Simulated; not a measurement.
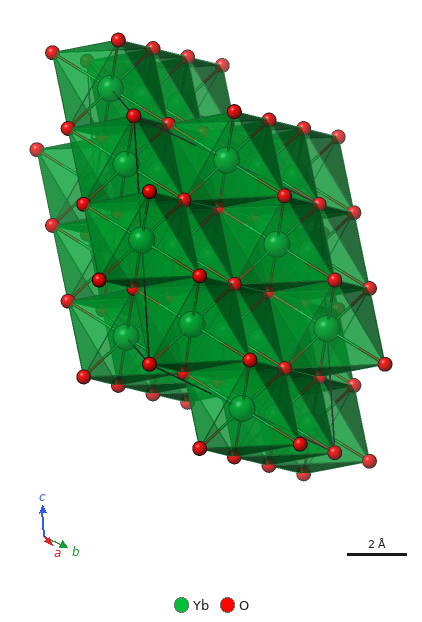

**Figure 1.** The input geometry (polyhedral view of the cell of the calculation, seen slightly off an axis; polyhedra are completed across the faces of the cell). An atom can appear more than once, as a periodic image.

# YbO: single-point calculation (part 1 of 2)

- system: YbO (Fm-3m, 32 atoms in the cell)
- method: DFT PBE+U, scalar-relativistic, plane waves, PAW, Ueff = 6 eV on Yb f, no spin polarisation

The structure was built on a prototype by a generator; it need not be a known phase. It belongs to a series of runs on one base structure; here: the perfect crystal in a cell of 32 atoms.

**The input**
```yaml
crystal:
  lattice:
    - [4.9140628596, 4.9140628596, 4.9140628596]
    - [-4.9140628596, 4.9140628596, -4.9140628596]
    - [-4.9140628596, -4.9140628596, 4.9140628596]
  atoms:
    - { symbol: Yb, position: [0.5, 0.0, 0.0] }
    - { symbol: Yb, position: [0.5, 0.75, 0.25] }
    - { symbol: Yb, position: [0.75, 0.75, 0.0] }
    - { symbol: Yb, position: [0.5, 0.5, 0.5] }
    - { symbol: Yb, position: [0.75, 0.5, 0.25] }
    - { symbol: Yb, position: [0.0, 0.5, 0.0] }
    - { symbol: Yb, position: [0.5, 0.25, 0.75] }
    - { symbol: Yb, position: [0.75, 0.25, 0.5] }
    - { symbol: Yb, position: [0.0, 0.25, 0.25] }
    - { symbol: Yb, position: [0.25, 0.25, 0.0] }
    - { symbol: Yb, position: [0.75, 0.0, 0.75] }
    - { symbol: Yb, position: [0.0, 0.0, 0.5] }
    - { symbol: Yb, position: [0.25, 0.0, 0.25] }
    - { symbol: Yb, position: [0.0, 0.75, 0.75] }
    - { symbol: Yb, position: [0.25, 0.75, 0.5] }
    - { symbol: Yb, position: [0.25, 0.5, 0.75] }
    - { symbol: O, position: [0.5, 0.75, 0.75] }
    - { symbol: O, position: [0.5, 0.5, 0.0] }
    - { symbol: O, position: [0.75, 0.5, 0.75] }
    - { symbol: O, position: [0.5, 0.25, 0.25] }
    - { symbol: O, position: [0.75, 0.25, 0.0] }
    - { symbol: O, position: [0.0, 0.25, 0.75] }
    - { symbol: O, position: [0.5, 0.0, 0.5] }
    - { symbol: O, position: [0.75, 0.0, 0.25] }
    - { symbol: O, position: [0.0, 0.0, 0.0] }
    - { symbol: O, position: [0.25, 0.0, 0.75] }
    - { symbol: O, position: [0.75, 0.75, 0.5] }
    - { symbol: O, position: [0.0, 0.75, 0.25] }
    - { symbol: O, position: [0.25, 0.75, 0.0] }
    - { symbol: O, position: [0.0, 0.5, 0.5] }
    - { symbol: O, position: [0.25, 0.5, 0.25] }
    - { symbol: O, position: [0.25, 0.25, 0.5] }
basis:
  ecutwfc: 420
  xc_grid: 2
kpoints:
  mp_grid: { grid: [2, 2, 2], shift: [0.0, 0.0, 0.0] }
hamiltonian:
  xc: pbe
  hubbard: { sites: [{ species: Yb, l: f, u_eff: 6.0 }] }
scf:
  occupations: { method: gaussian, width: 0.02 }
output:
  forces: true
  stress: true
  eigenvalues: true
  write_density: true
  write_potential: true
  elf: true
  volumetric_format: npy
```

Launch command:
```bash
dft run input.yaml --threads 8 --pin off --max-ram 14336MiB --backend cpu --events-out ev --progress --plain --runs-dir out
```

**The program's output**
```
Yb: projections on atomic orbitals take those of the free atom [Kr 4d10] 4f14 5s2 5p6 5d0 6s2, of charge +0.00 (hamiltonian.pseudopotentials.projection_atoms); the dataset's partial waves leave at most 1.5e-4 of an orbital's norm unspanned inside its sphere
O: projections on atomic orbitals take those of the free atom [He] 2s2 2p4, of charge +0.00 (hamiltonian.pseudopotentials.projection_atoms); the dataset's partial waves leave at most 1.9e-8 of an orbital's norm unspanned inside its sphere
Engine: dft, x86_64-unknown-linux-gnu
Pseudopotentials: kind: paw
Pseudopotential: Yb, paw, valence charge 24, recommended cutoff 420 eV (normal), Yb.paw
Pseudopotential: O, paw, valence charge 6, recommended cutoff 420 eV (normal), O.paw
Functional definition: PBE
  parameter kappa = 0.804
  parameter beta = 0.06672455060314922
  exchange = pbe_x(kappa = kappa, mu = beta*pi^2/3)
  correlation = pbe_c(beta = beta)
Crystal: 32 atoms, lattice volume = 474.659 Å³
Basis set: ecut = 420 eV, 9213 PW (Γ), exchange–correlation on 120×120×120 points (8 copies of the dense FFT grid, shifted against one another)
Bands: 288, of which v1, the nominal top of the filled ones, is band 240 counted from 1 (239 counted from 0)
Symmetry: 768 space group operations
Space group: Fm-3m (ITA 225), of the structure as read, at distance tolerance 7.8e-5 Å
k-points: 3 of 8
Non-local potential: Yb, projectors of the file, l = 0: 3, l = 1: 2, l = 2: 2, l = 3: 3
Non-local potential: O, projectors of the file, l = 0: 2, l = 1: 2, l = 2: 1
PAW form: soft (Blöchl's): semilocal exchange-correlation on the pseudo side does not see the compensation charge
PAW one-centre angular grid: Yb, 590 points (default); XC on 64 Gauss nodes
PAW one-centre angular grid: O, 110 points (default); XC on 64 Gauss nodes
Initial density: superposition of atomic densities (chi_scale 0.1, normalization cell)
Initial wavefunctions: pseudopotential atomic-orbital guess
Functional: x = pbe(κ = 0.804, μ = 0.2195149727645171), c = pbe(β = 0.06672455060314922)
SCF iter   1: F=—  HF=-229866.062841 eV  |F-HF|=—  |Δ(HF+E_count)|=         —  Δρ=1.32e-1  dr2=9.21e1  ethr=3.10e-3  ⟨swp⟩=5.0  Hψ=3373  notcnv=0  defer=43
preconditioner: auto → Resta (q_TF=auto, 2.733 Å⁻¹)  ε∞=9.3  [insulator: Δε(μ)=1.207 eV  Ē_g=12.536 eV  σ=0.020 eV  W_gap=1.00  n_scr=176 (ndim 8)  ℏωp=36.1 eV  f_vac=0.000  D(μ)=0.00/eV (n_scr^D=0)  ε∞_Penn≈9.3]
SCF iter   2: F=—  HF=-229845.193711 eV  |F-HF|=—  |Δ(HF+E_count)|=    2.09e1  Δρ=4.36e-2  dr2=5.59e0  ethr=3.10e-3  ⟨swp⟩=3.0  Hψ=1952  notcnv=0  defer=126
SCF iter   3: F=—  HF=-229844.786727 eV  |F-HF|=—  |Δ(HF+E_count)|=   4.07e-1  Δρ=4.18e-2  dr2=6.16e0  ethr=1.16e-3  ⟨swp⟩=3.0  Hψ=1993  notcnv=0  defer=126
SCF iter   4: F=—  HF=-229843.261535 eV  |F-HF|=—  |Δ(HF+E_count)|=    1.53e0  Δρ=1.90e-2  dr2=1.41e0  ethr=1.16e-3  ⟨swp⟩=3.7  Hψ=2029  notcnv=0  defer=126
SCF iter   5: F=—  HF=-229843.070807 eV  |F-HF|=—  |Δ(HF+E_count)|=   1.91e-1  Δρ=4.04e-3  dr2=5.77e-2  ethr=2.94e-4  ⟨swp⟩=3.0  Hψ=1714  notcnv=0  defer=126
SCF iter   6: F=—  HF=-229843.135632 eV  |F-HF|=—  |Δ(HF+E_count)|=   6.48e-2  Δρ=1.40e-3  dr2=1.02e-2  ethr=1.20e-5  ⟨swp⟩=2.7  Hψ=1485  notcnv=0  defer=126
SCF iter   7: F=—  HF=-229843.142462 eV  |F-HF|=—  |Δ(HF+E_count)|=   6.83e-3  Δρ=3.36e-4  dr2=3.94e-4  ethr=2.13e-6  ⟨swp⟩=2.0  Hψ=1430  notcnv=0  defer=126
SCF iter   8: F=—  HF=-229843.142764 eV  |F-HF|=—  |Δ(HF+E_count)|=   3.02e-4  Δρ=1.51e-4  dr2=9.69e-5  ethr=8.21e-8  ⟨swp⟩=2.7  Hψ=1862  notcnv=0  defer=126
SCF iter   9: F=—  HF=-229843.143670 eV  |F-HF|=—  |Δ(HF+E_count)|=   9.07e-4  Δρ=4.22e-5  dr2=9.11e-6  ethr=2.02e-8  ⟨swp⟩=2.7  Hψ=1496  notcnv=0  defer=126
SCF iter  10: F=—  HF=-229843.143671 eV  |F-HF|=—  |Δ(HF+E_count)|=   6.67e-7  Δρ=6.03e-6  dr2=1.90e-7  ethr=1.90e-9  ⟨swp⟩=2.0  Hψ=1439  notcnv=0  defer=126
SCF iter  11: F=-229843.143671 eV  HF=-229843.143671 eV  |F-HF|=2.86e-8  |Δ(HF+E_count)|=   9.98e-9  Δρ=3.33e-6  dr2=3.96e-8  ethr=2.08e-11  ⟨swp⟩=19.7  Hψ=8644  notcnv=0
SCF 1 converged in 11 iterations: F = -229843.143671 eV  dr2 = 3.96e-8
  greatest PAW one-centre occupation: 0.996 electrons in one spin orbital (limit 2), on the Yb atom at site 15 (counted from 0), in its partial waves of l = 0
```

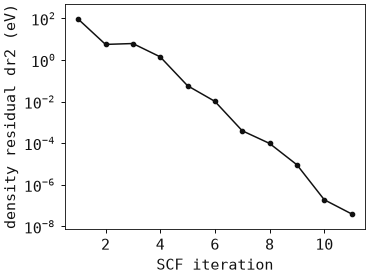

**Figure 2.** Convergence of the self-consistent field: density residual dr2 against the SCF iteration. The residual falls almost steadily, with no more than small rises.

```
SCF converged after 11 iterations
Free energy (F): -229843.143671 eV
Harris-Foulkes:  -229843.143671 eV  (|F-HF|=2.86e-8)
Internal energy: -229843.143671 eV  (E = F + TS)
E sigma→0 (E₀):  -229843.143671 eV
Fermi energy:    15.099104 eV
--- Per-component energies (eV) ---
  E_band       = 2310.964695
  E_kinetic    = 8485.597955
  E_local      = -90094.291109  (includes V_loc(G=0)·N_el)
  E_nonlocal   = 9770.894056
  E_hartree    = 39247.000091
  E_xc         = -3807.670517
  E_vxc        = -4780.391983  (∫ρ·V_xc dr)
  E_hubbard    = 3.222998  (on-site DFT+U / exact-exchange correction)
  E_vhub       = -662.313085  (the Hubbard potential's part of the band-sum identity)
  E_paw        = -120313.004002  (= ΣΔE_a)
  E_vpaw       = 1097.461588  (= ΣTr[D̂ρ^β])
  E_aug_tail   = 0.038928  (compensation charges beyond the density's cutoff)
  E_ewald      = -73134.932070
  E_smearing   = -0.000000  (= −TS)
  E_closure    = 0.000000  (closes the sum)
  Σ components = -229843.143671   (vs F -229843.143671, Δ=0.00e0)
--- Forces (eV/Å), atoms counted from 1 ---
  atom   1  Yb     0.00000000    -0.00000000     0.00000000
  atom   2  Yb     0.00000000    -0.00000000     0.00000000
  atom   3  Yb     0.00000000    -0.00000000     0.00000000
  atom   4  Yb     0.00000000    -0.00000000    -0.00000000
  atom   5  Yb     0.00000000    -0.00000000    -0.00000000
  atom   6  Yb     0.00000000     0.00000000    -0.00000000
  atom   7  Yb     0.00000000    -0.00000000    -0.00000000
  atom   8  Yb     0.00000000    -0.00000000     0.00000000
  atom   9  Yb    -0.00000000     0.00000000     0.00000000
  atom  10  Yb     0.00000000     0.00000000     0.00000000
  atom  11  Yb     0.00000000    -0.00000000     0.00000000
  atom  12  Yb     0.00000000     0.00000000    -0.00000000
  atom  13  Yb     0.00000000     0.00000000    -0.00000000
  atom  14  Yb     0.00000000     0.00000000    -0.00000000
  atom  15  Yb     0.00000000     0.00000000    -0.00000000
  atom  16  Yb     0.00000000     0.00000000     0.00000000
  atom  17  O     -0.00000000    -0.00000000     0.00000000
  atom  18  O     -0.00000000     0.00000000     0.00000000
  atom  19  O     -0.00000000    -0.00000000    -0.00000000
  atom  20  O     -0.00000000     0.00000000     0.00000000
  atom  21  O     -0.00000000    -0.00000000    -0.00000000
  atom  22  O     -0.00000000    -0.00000000     0.00000000
  atom  23  O     -0.00000000     0.00000000     0.00000000
  atom  24  O     -0.00000000     0.00000000    -0.00000000
  atom  25  O     -0.00000000    -0.00000000     0.00000000
  atom  26  O     -0.00000000    -0.00000000     0.00000000
  atom  27  O     -0.00000000    -0.00000000    -0.00000000
  atom  28  O     -0.00000000     0.00000000     0.00000000
  atom  29  O     -0.00000000    -0.00000000     0.00000000
  atom  30  O     -0.00000000    -0.00000000     0.00000000
  atom  31  O     -0.00000000    -0.00000000     0.00000000
  atom  32  O     -0.00000000    -0.00000000     0.00000000
  max |Σ_I F_I| component: 1.69e-27 eV/Å
--- Stress (GPa, compression-positive) ---
        0.054745      -0.000000       0.000000
        0.000000       0.054745      -0.000000
        0.000000      -0.000000       0.054745
  P = ⅓ Tr σ = 0.0547 GPa (0.547 kbar)
--- Band table (eV) ---
```

Timing: the PBE+U single point behind this (32 atoms in its input) took 5.8 s on 8 threads of Intel Xeon 6975P-C (Granite Rapids), with a peak memory of 2.2 GiB. The host was shared, so the time is rough. The program was a development build.
